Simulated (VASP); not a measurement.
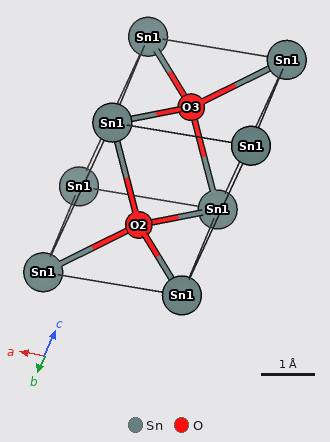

The structure (ball-and-stick view of the reduced cell, seen at an oblique angle; atoms are numbered from 1 in the order of the input). Near neighbours in the crystal (not all of them lie inside the picture): Sn has 8 O at 2.20 Å; O has 4 Sn at 2.20 Å.

# SnO$_{2}$: a changed input and its effect

System: SnO$_{2}$ (I4/mmm, 3 atoms in the cell).
Method of run A: DFT, PBE, plane waves, PAW (VASP 6.6.1).

The structure was built on a prototype by a generator. The geometry comes from this level: r2SCAN (a point of a series of strains). 

INCAR, run A:
```
ENCUT = 520.000000
SIGMA = 0.020000
EDIFF = 1.00e-07
GGA = PE
PREC = Accurate
IBRION = -1
ISIF = 2
ISMEAR = -1
NBANDS = 20
NELM = 120
NSW = 0
LASPH = .TRUE.
LCHARG = .FALSE.
LWAVE = .FALSE.
LREAL = .FALSE.
```

KPOINTS, run A:
```
KPOINTS created by Atomic Simulation Environment
0
Gamma
8 8 8
0 0 0
```

KPOINTS_OPT, run A:
```
special points
6
Reciprocal
0.0000000000 0.0000000000 0.0000000000 1
0.5000000000 0.0000000000 0.5000000000 1
0.6250000000 0.2500000000 0.6250000000 1
0.3750000000 0.3750000000 0.7500000000 1
0.5000000000 0.5000000000 0.5000000000 1
0.5000000000 0.2500000000 0.7500000000 1
```

POSCAR, run A:
```
Sn O
 1.0000000000000000
     0.0000000000000000    2.5423341048000001    2.5334669704000001
     2.5423341048000001    0.0000000000000000    2.5334669704000001
     2.5423341048000001    2.5423341048000001    0.0000000000000000
 Sn  O
   1   2
Cartesian
  0.0000000000000000  0.0000000000000000  0.0000000000000000
  1.2711670523999998  1.2711670523999998  1.2667334851999998
  3.8135011571999997  3.8135011571999997  3.8002004555999997
```

Command:
```bash
mpirun -np 1 vasp_std
```

Hardware: 1 CPU thread, shared host.

OSZICAR and lines of OUTCAR (run A):
```
N       E                     dE             d eps       ncg     rms          rms(c)
DAV:   1     0.236798631651E+03    0.23680E+03   -0.13561E+04  2584   0.202E+03
DAV:   2     0.407682055782E+01   -0.23272E+03   -0.21936E+03  2512   0.497E+02
DAV:   3    -0.204082922212E+02   -0.24485E+02   -0.24208E+02  2684   0.134E+02
DAV:   4    -0.210589724934E+02   -0.65068E+00   -0.65012E+00  2652   0.226E+01
DAV:   5    -0.210734501036E+02   -0.14478E-01   -0.14477E-01  2984   0.352E+00    0.110E+01
DAV:   6    -0.178695137860E+02    0.32039E+01   -0.11062E+01  3560   0.569E+01    0.390E+00
DAV:   7    -0.178945366270E+02   -0.25023E-01   -0.67512E-01  2584   0.588E+00    0.195E+00
[...]
       N       E                     dE             ncg
DAV:   1     0.270965228542E+04   -0.45859E+04      264
DAV:   2     0.137377260427E+04   -0.13359E+04      240
DAV:   3     0.123701935103E+04   -0.13675E+03      292
DAV:   4     0.123363202085E+04   -0.33873E+01      264
DAV:   5     0.123356251795E+04   -0.69503E-01      304
DAV:   6     0.123356020000E+04   -0.23179E-02      296
DAV:   7     0.123356011636E+04   -0.83647E-04      340
DAV:   8     0.123356011613E+04   -0.22288E-06      268
DAV:   9     0.123356011613E+04   -0.29027E-08      172
[... from OUTCAR:]
   NELECT =      26.0000    total number of electrons
 E-fermi :   8.0629
  free  energy   TOTEN  =       -17.8799872167 eV
  energy  without entropy=      -17.8799714739  energy(sigma->0) =      -17.87997935
```

The input of run B differs as follows (lines with − go, lines with + come):
```diff
-SIGMA = 0.020000
+SIGMA = 0.010000
-GGA = PE
+ALGO = Normal
+METAGGA = R2SCAN
-ISMEAR = -1
+ISMEAR = 0
```

What does this change do to the results?

The total energies belong to different methods, so their difference says nothing on which is more stable or more accurate. The gap on the mesh goes from 0.20 to 0.77 eV. The pressure goes from 8.38 to −0.24 GPa. The functional changes from PBE to R2SCAN. The SCF takes 15 iterations against 14.

OSZICAR and lines of OUTCAR (run B):
```
N       E                     dE             d eps       ncg     rms          rms(c)
DAV:   1     0.214420902922E+03    0.21442E+03   -0.13783E+04  2560   0.206E+03
DAV:   2    -0.253419398309E+02   -0.23976E+03   -0.22570E+03  2544   0.504E+02
DAV:   3    -0.503222777441E+02   -0.24980E+02   -0.24707E+02  2692   0.137E+02
DAV:   4    -0.509900786055E+02   -0.66780E+00   -0.66724E+00  2668   0.230E+01
DAV:   5    -0.510060825280E+02   -0.16004E-01   -0.16003E-01  2988   0.369E+00    0.106E+01
DAV:   6    -0.413191670561E+02    0.96869E+01   -0.66423E+00  3352   0.587E+01    0.432E+00
DAV:   7    -0.414561117250E+02   -0.13694E+00   -0.12024E+00  2736   0.948E+00    0.240E+00
[...]
       N       E                     dE             ncg
DAV:   1     0.264191264298E+04   -0.46536E+04      264
DAV:   2     0.126348050093E+04   -0.13784E+04      240
DAV:   3     0.112371772388E+04   -0.13976E+03      284
DAV:   4     0.112031844828E+04   -0.33993E+01      264
DAV:   5     0.112024303478E+04   -0.75413E-01      320
DAV:   6     0.112024070108E+04   -0.23337E-02      296
DAV:   7     0.112024063588E+04   -0.65202E-04      332
DAV:   8     0.112024063563E+04   -0.24527E-06      244
DAV:   9     0.112024063563E+04   -0.27230E-08      168
[... from OUTCAR:]
   NELECT =      26.0000    total number of electrons
 E-fermi :   7.6886
  free  energy   TOTEN  =       -41.4823342083 eV
  energy  without entropy=      -41.4823342083  energy(sigma->0) =      -41.48233421
```

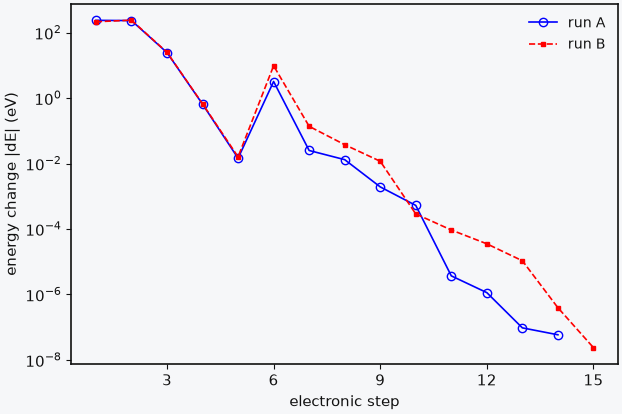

Convergence of the two runs: energy change |dE| against the electronic step. Run A takes 14 steps in all, and run B takes 15.

The two runs side by side:

| quantity | run A | run B |
| --- | --- | --- |
| outcome | converged | converged |
| free energy per atom (eV) | −5.9600 | −13.8274 |
| gap on the mesh (eV) | 0.20 | 0.77 |
| pressure (GPa) | 8.38 | −0.24 |
| largest force (eV/Å) | 0.000 | 0.000 |
| SCF iterations | 14 | 15 |
| irreducible k-points | 59 | 59 |

For run A: The cell is under a pressure of 8.4 GPa at this level, so it is not at its volume of zero pressure.

Wall-clock times with 3 atoms in the input: PBE single point, 19 s; r2SCAN single point, 77 s. They ran on one MPI rank of Intel Xeon 6975P-C. The times give a sense of scale, and aren't a controlled comparison. The machines were shared with other jobs, which can slow a run.
